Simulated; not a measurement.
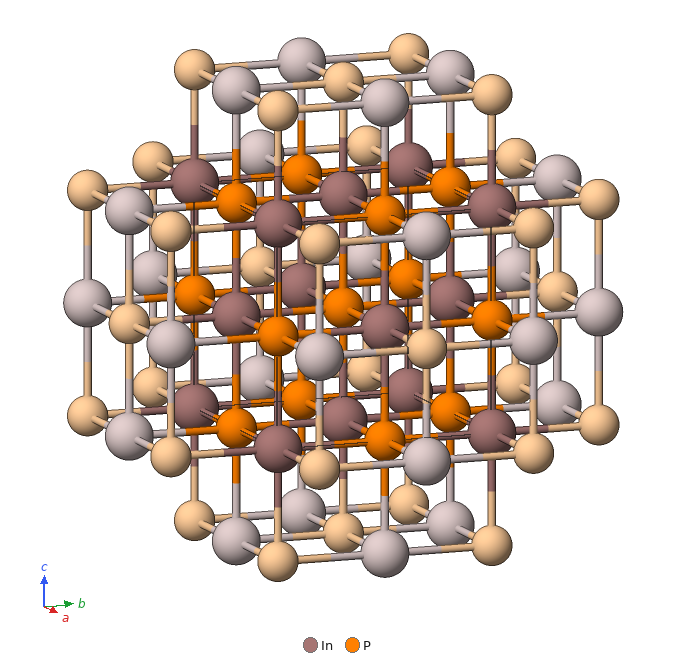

This ball-and-stick model is shown slightly off an axis. Thin lines show the conventional unit cell, with boundary atoms drawn in all their periodic places. Neighbours across the faces are drawn wherever a bond reaches them, in fainter colours.

InP, space group Fm-3m (No. 225), a = 5.54 Å, b = 5.54 Å, c = 5.54 Å, α = 90.00°, β = 90.00°, γ = 90.00°.

Method: DFT PBE, scalar-relativistic, plane waves, PAW; a 420 eV plane-wave basis, k-points about 0.11 Å⁻¹ apart, Gaussian smearing of 0.1 eV, no spin polarisation.

Question: What does the calculation say: metal or gapped?

Answer: No gap: in this calculation bands cross the Fermi level.

Question: What is the pressure at this volume?

Answer: The computed pressure is 0.0 GPa, close to zero.

Origin of the cell: a structure type filled with these elements by a generator (whether the compound takes this form wasn't checked). Earlier steps of the study may have refined or changed the cell and positions. It went into a calculation with the program.

The PBE single point behind this (2 atoms in its input) took 58 s on one thread of Arm Neoverse V1, with a peak memory of 0.7 GiB. Launch command: `dft run input.yaml --threads 1 --pin off --max-ram 2560MiB --backend cpu --events-out ev --progress --plain --runs-dir out`. The host was shared with other jobs. The program was a development build.
